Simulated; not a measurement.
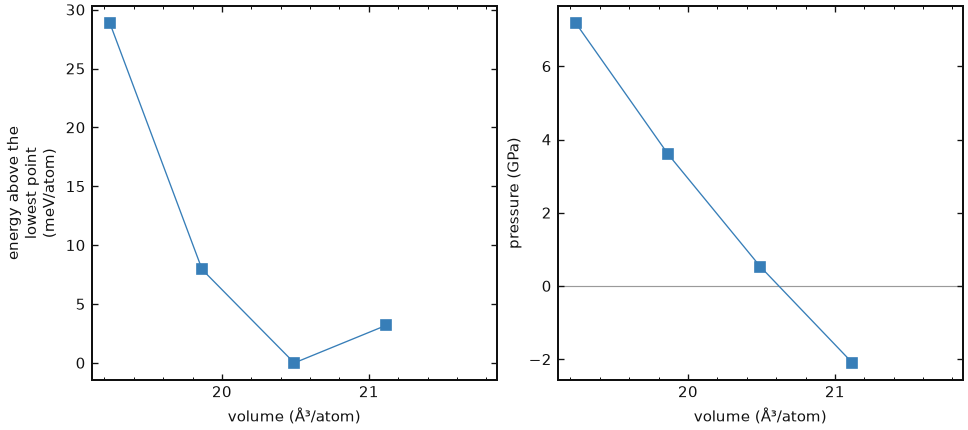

The plot gives the computed energy above the lowest point and pressure against volume for AlP, space group F-43m (No. 216) (one of a set of cubic test structures, which need not be the stable phase).

Method: equation of state of a cubic crystal from periodic Kohn-Sham density functional theory without spin, third-order Birch-Murnaghan fit to the free energies; pressure corrected for the finite basis (development build). Level: HSE06.

- structure type: zinc blende
- atoms in cell: 2
- space group number: 216
- lattice centring: face-centred primitive
- k mesh: 4×4×4
- occupation method: Fermi–Dirac
- occupation width: 0.05 eV
- wave cutoff: 700 eV
- datasets: hard PAW
- density tolerance: 1e-10 eV
- bands: 12
- density cutoff ratio: 4
- search for lower states: default
- exchange singularity: regularized

The point at volume 21.75 Å³/atom is left out of the plot. What does the calculation give there?

| volume (Å³/atom) | energy above the lowest point (meV/atom) | pressure (GPa) |
| --- | --- | --- |
| 21.75 | 16.0 | −4.4 |

Note: modest k-mesh, values are not fully converged in k; pseudopotentials made with PBE, not this functional.
